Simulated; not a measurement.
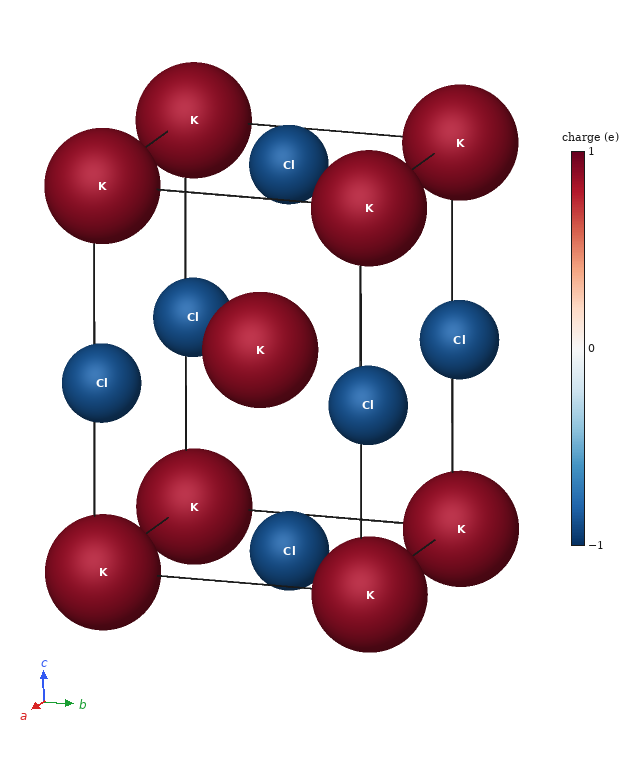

View slightly off an axis, drawn as a spheres-only model. Lines trace the edges of the simulation cell. The atoms of this KCl cell are coloured by their Bader charge.

The numbers come from DFT, PAW plane waves, r2SCAN, using a 500 eV plane-wave basis, k-mesh 4×4×3, Fermi-Dirac smearing of 0.1 eV, no spin polarisation.

Q: Describe the charge distribution among the elements.

A: Most positive: K; most negative: Cl. Charges: about K +0.9 e; Cl -0.9 e. The transfer is large, as in an ionic solid.

Where the cell comes from: a generated cell, made by putting these elements into a known structure type (the compound may or may not exist in this form), with the atoms shaken. No relaxation was applied. The program was used for an electronic-structure calculation on it.

At this level of theory the cell isn't at rest (force components up to 1.1 eV/Å), so its distances can differ from those at equilibrium, the more so the softer the solid.

Timing: the run behind this (4 atoms in its input) took 29 s of wall time on one thread (processor not recorded). The program was a development build.
